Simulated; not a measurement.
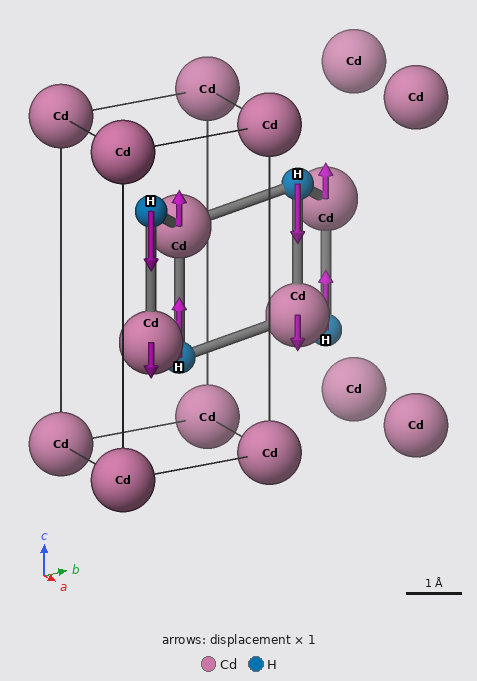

This is a relaxation of solid Cd₃H₂ (built on the A-type sesquioxide_164 type) (coarse preliminary run). The starting structure is drawn; purple arrows show the displacements (the part carried along by the change of the cell is left out), at their true length.

The picture is a ball-and-stick view of the cell of the calculation, repeated 1 × 2 × 1 with one cell outlined, seen slightly off an axis.

Case: A-type sesquioxide type (P-3m1, No. 164).

Level of theory: DFT PBE, scalar-relativistic, plane waves, PAW. (plane-wave cutoff 420 eV; k-point mesh 6 × 6 × 4; occupations gaussian; smearing width 0.1 eV; no spin polarisation; cell and atoms relaxed; force threshold 0.04 eV/Å; at most 70 steps)

### Which element moves most?

Hydrogen: up to 1.14 Å, against 0.68 Å for cadmium.

### What did the optimiser do to the structure, and how much energy did it gain?

The largest moves relative to the cell, 1.14 Å, are those of H atoms. Largest moves by element: H 1.14 Å, Cd 0.68 Å. The volume changes by +2.3 %, with a = b 3.931 → 3.318 Å (−15.6 %), c 6.116 → 8.780 Å (+43.5 %). Among the contacts that change: Cd–H 2.446 → 3.061 Å, Cd–H 2.367 → 2.097 Å. The space group stays P-3m1 (No. 164). Over 20 accepted moves (25 points after the start) the energy falls by 1.458 eV per cell of the calculation. The largest force component goes from 0.86 to 0.028 eV/Å. The pressure goes from 1.25 to 0.04 GPa. The line search rejected the trial steps at points 10, 20 of the run, counted from 0. The SCF was repeated 3 times at an unchanged geometry on a basis and grid sized afresh for the cell, which shifted the energy by 22.1 meV per cell of the calculation at most.

Timing: the PBE cell relaxation behind this (5 atoms in its input) took 98 s of wall time on one thread of Arm Neoverse V2, with a peak memory of 0.37 GiB. Launch command: `dft run input.yaml --threads 1 --pin off --max-ram 2560MiB --backend cpu --events-out ev --progress --plain --runs-dir out`. The host was shared, and the program was a development build.
